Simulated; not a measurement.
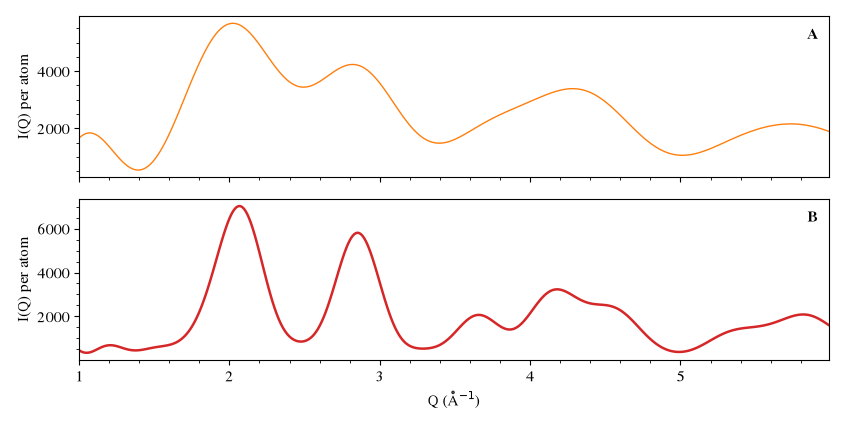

X-ray scattering of spheres cut from the crystal structure of ThN (P-6m2, a = 3.448 Å, b = 3.448 Å, c = 3.233 Å, α = 90.00°, β = 90.00°, γ = 120.00°), calculated atom by atom with the Debye equation (B = 0.5 Å², no relaxation of the surface). Basis of the simulation: coordinates from a relaxation at fixed volume with DFT PBEsol, scalar-relativistic, plane waves, PAW; the starting structure was generated, so it need not be a known form of this composition.

**The spheres are 10 and 20 Å across. Which curve is which?**

curve A: 10 Å (33 atoms); curve B: 20 Å (265 atoms). Peak widths go roughly as 2π/D, so the largest sphere has the sharpest peaks.

**Index the main peaks of the largest sphere.**

Q ≈ 2.07 Å⁻¹: 001 + 100; Q ≈ 2.85 Å⁻¹: 101; Q ≈ 3.66 Å⁻¹: 110; Q ≈ 4.18 Å⁻¹: 111 + 200.

Timing: the PBEsol fixed-volume relaxation behind this (2 atoms in its input) needed 8.1 s of wall time on 4 threads (processor not recorded). The program was a development build.
